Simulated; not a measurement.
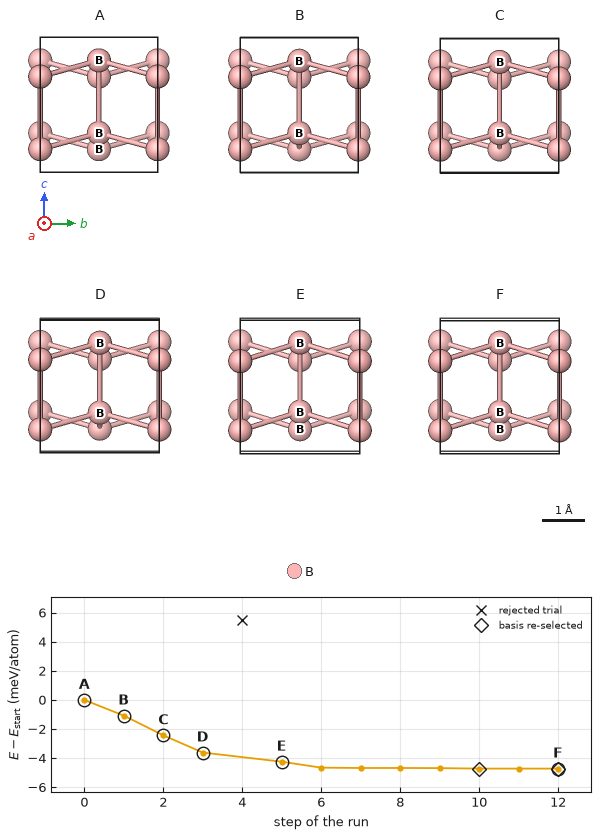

Frames of a relaxation of a crystal of B (a generated structure, set up in C2/m), marked on the history of the run. A ball-and-stick model of the conventional cell (2 times the calculation's cell), seen along the a axis. Lengths and directions refer to the drawn axes.

Computed with DFT PBE, scalar-relativistic, plane waves, PAW.

The input:
```yaml
crystal:
  lattice:
    - [2.8079653557, -1.4306756466, 0.0]
    - [2.8079653557, 1.4306756466, 0.0]
    - [-0.0676982079, 0.0, 3.2977486429]
  atoms:
    - { symbol: B, position: [0.7691711884, 0.7691711884, 0.1716939001] }
    - { symbol: B, position: [0.0899987439, 0.0899987439, 0.2914643093] }
    - { symbol: B, position: [0.9100012561, 0.9100012561, 0.7085356907] }
    - { symbol: B, position: [0.2308288116, 0.2308288116, 0.8283060999] }
basis:
  ecutwfc: 420
kpoints:
  mp_grid: { grid: [18, 18, 14] }
hamiltonian:
  xc: pbe
scf:
  occupations: { method: gaussian, width: 0.1 }
output:
  forces: true
  stress: true
  eigenvalues: true
relax:
  adjacent_minimum: "off"
  f_tol: 0.01
  max_steps: 80
  cell: { stress_tol: 0.05 }
```

Launched with:
```bash
dft run input.yaml --threads 1 --pin off --max-ram 2560MiB --backend cpu --events-out ev --progress --plain --runs-dir out
```

Q: Describe the path.

A: The largest moves relative to the cell, 0.060 Å, are those of B2 and B3. B3 goes along [−1 0 −2]. The drawn cell changes as follows: a 5.616 → 5.603 Å (−0.2 %), b 2.861 → 2.907 Å (+1.6 %), c 3.298 → 3.246 Å (−1.6 %), β 91.2° → 92.3°; the volume changes by −0.3 %. Near-neighbour distances that change, for instance: B1–B3 1.924 → 1.830 Å, B1–B2 1.837 → 1.873 Å, B2–B3 1.724 → 1.700 Å, B1–B3 (another image) 1.735 → 1.745 Å. Bond angles that change, for instance: B3–B2–B4 171.2° → 165.6°, B1–B2–B3 65.3° → 61.4°, B3–B2–B4 60.2° → 64.0°. The space group stays C2/m (No. 12). Over 9 accepted moves (12 points after the start) the energy falls by 4.7 meV per atom. The largest force component goes from 0.13 to 0.0015 eV/Å. The pressure goes from −0.02 to 0.00 GPa. The line search rejected the trial step at point 4 of the run, counted from 0. At 2 points the geometry stayed and the basis and grid were re-selected for the new cell (energy shift of less than 0.05 meV per atom at most each time). The run took 4.1 min on 1 thread of Arm Neoverse V2, on a shared host, peak memory 0.64 GiB. Energy changes below include the shifts from bases selected anew. From step 0 to 1: energy −1.1 meV per atom. From step 1 to 2: volume −0.1 %, energy −1.4 meV per atom. From step 2 to 3: B atoms move most (0.02 Å), volume −0.4 %, energy −1.2 meV per atom. From step 3 to 5: B atoms move most (0.03 Å), volume +0.7 %, energy −0.6 meV per atom. From step 5 to 12: volume −0.6 %, energy −0.5 meV per atom.
